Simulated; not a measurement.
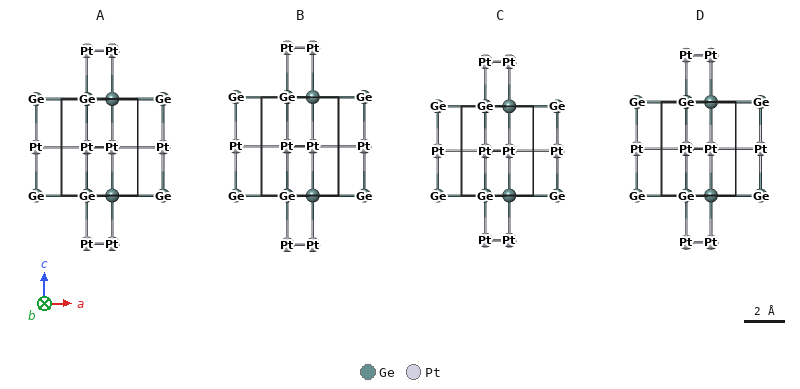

4 geometries from one relaxation of a crystal of GePt (a generated structure, set up in P6/mmm) (coarse preliminary run), in shuffled order. Style: ball-and-stick. Shown: the cell of the calculation, along the b axis.

All numbers below come from DFT PBE, scalar-relativistic, plane waves, PAW. Settings: plane-wave cutoff 420 eV; k-point mesh 6 × 6 × 4; occupations gaussian; smearing width 0.1 eV; no spin polarisation; cell and atoms relaxed; force threshold 0.04 eV/Å; at most 70 steps.

Put them in the order of the run, from the start to the converged end.

C, D, A, B. They are steps 0, 1, 2, 7, at +582 meV per atom, +137 meV per atom, +18.8 meV per atom relative to the last. The energy falls by 582 meV per atom in 5 accepted moves (7 points after the start). All forces vanish by symmetry, so only the cell relaxes. Pressure: 48.09 GPa at the start and 0.03 GPa at the end. The SCF was repeated twice at an unchanged geometry on a basis and grid sized afresh for the cell, which shifted the energy by 4.7 meV per atom at most. No atom moves by more than 0.005 Å relative to the cell. The drawn cell changes as follows: a = b 4.191 → 4.502 Å (+7.4 %), c 4.517 → 4.987 Å (+10.4 %); the volume changes by +27.4 %. Near-neighbour distances that change, for instance: Ge–Pt 2.259 → 2.493 Å, Pt–Pt 2.420 → 2.599 Å, Ge–Ge 2.420 → 2.599 Å. The space group stays P6/mmm (No. 191).

Time and hardware: the PBE cell relaxation behind this (4 atoms in its input) needed 16 s of wall time on one thread of Intel Xeon 6975P-C (Granite Rapids), with a peak memory of 0.44 GiB. The command was `dft run input.yaml --threads 1 --pin off --max-ram 2560MiB --backend cpu --events-out ev --progress --plain --runs-dir out`. The host was shared, so the time is rough. The program was a development build.
